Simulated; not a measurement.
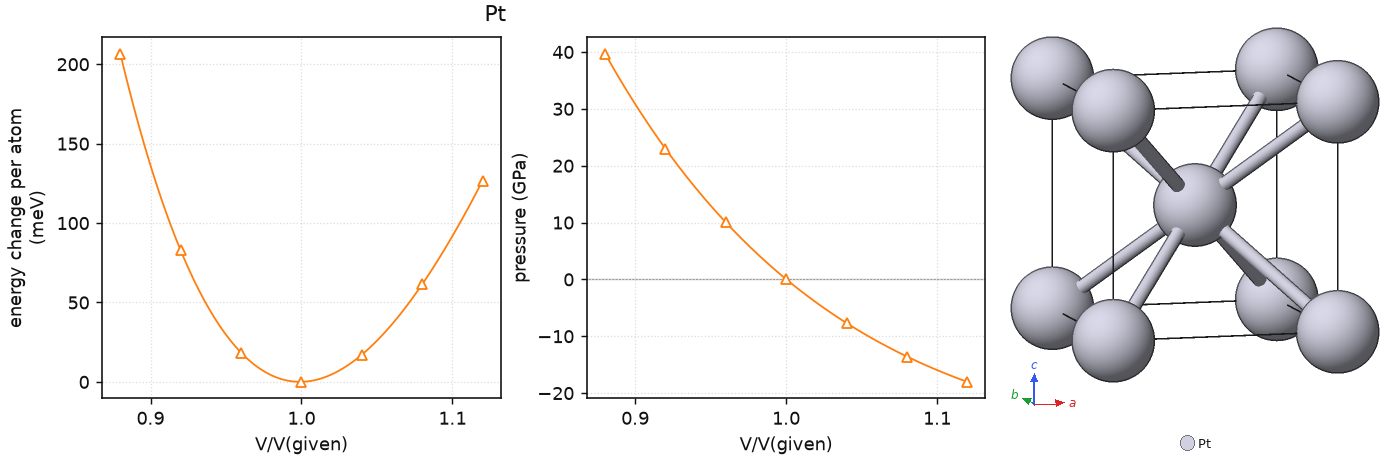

The figure shows the energy change per atom and pressure against V/V(given) for Pt, space group Im-3m (No. 229). The conventional cell is drawn beside the plot.

Starting cell:
```cif
data_structure
_symmetry_space_group_name_H-M 'P 1'
_symmetry_Int_Tables_number 1
_cell_length_a 2.7571
_cell_length_b 2.7571
_cell_length_c 2.7571
_cell_angle_alpha 109.471
_cell_angle_beta 109.471
_cell_angle_gamma 109.471
_cell_volume 16.13
loop_
_atom_site_label
_atom_site_type_symbol
_atom_site_fract_x
_atom_site_fract_y
_atom_site_fract_z
_atom_site_occupancy
Pt1 Pt 0.00000 0.00000 0.00000 1
```

Calculation: plane-wave DFT, scalar-relativistic PAW made under PBE with cores redone for the functional, no dispersion; the given relaxed cell is scaled uniformly, energy at zero smearing counts from the unscaled cell, pressure at the given Fermi-Dirac smearing is positive in compression. Level: RPBE, no spin polarisation.

- wave cutoff: 420 eV
- smearing width: 0.1 eV
- k mesh: 16×16×16

V(given) is 16.13 Å³/atom.

Q: What equilibrium volume and bulk modulus follow from the curve?

A: A third-order Birch–Murnaghan fit gives V0 = 16.12 Å³/atom, B0 = 220 GPa and B′ = 5.5.

Q: Read off the course of the pressure.

A: It falls from 39.73 GPa at V/V(given) 0.88 to −18.03 GPa at 1.12, and changes sign near 1.00.

Run times: 7 timed runs behind this (RPBE equation of state) needed 0.6 to 0.89 s of wall time each (median 0.71 s), on 2 threads (processor not recorded). The program was a development build.
